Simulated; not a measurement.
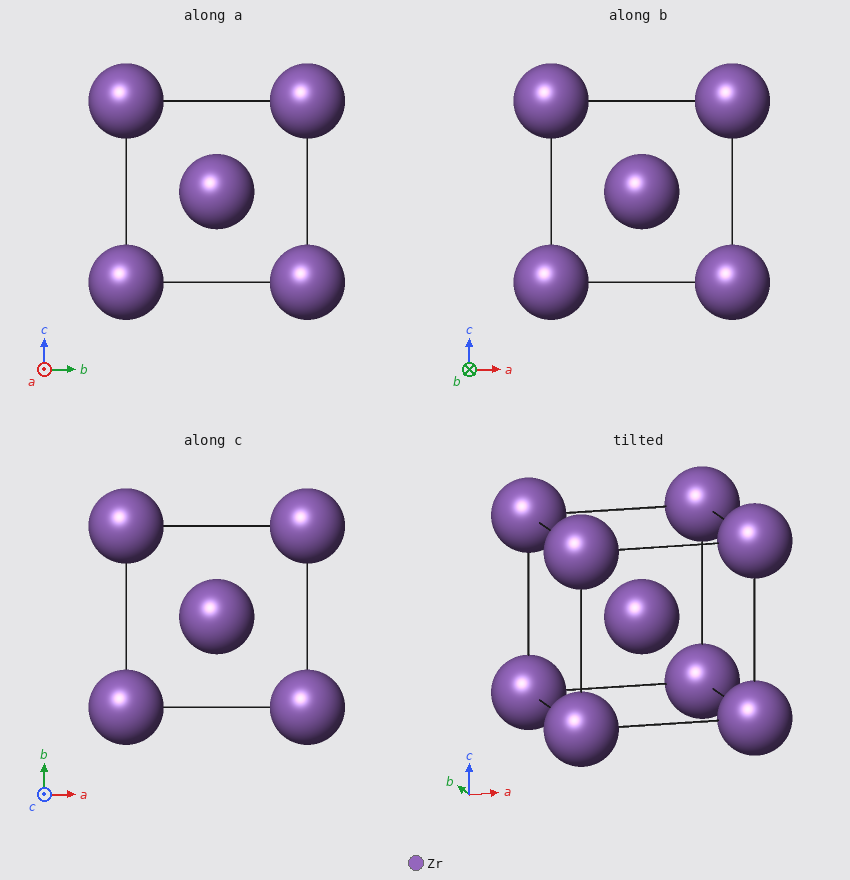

Structure drawing (spheres-only), viewed along the a axis, along the b axis, along the c axis and slightly off an axis. The frame is the conventional unit cell; atoms at its boundary are shown with their periodic copies.

Lattice parameters: a = 3.583 Å, b = 3.583 Å, c = 3.583 Å, α = 90.00°, β = 90.00°, γ = 90.00°. Put a along x and b in the xy plane.

Put the structure into a POSCAR file.

```
Zr
1.0
     3.583    0.000    0.000
     0.000    3.583    0.000
     0.000    0.000    3.583
Zr
2
Direct
  0.0000 0.0000 0.0000
  0.5000 0.5000 0.5000
```

Its origin is a structure type filled with this element by a generator (whether the element takes this form wasn't checked). The cell was then set to another volume. It was the input of a calculation with the program.

The r2SCAN single point behind this took 4.2 s of wall time on 2 threads (processor not recorded). The program was a development build.
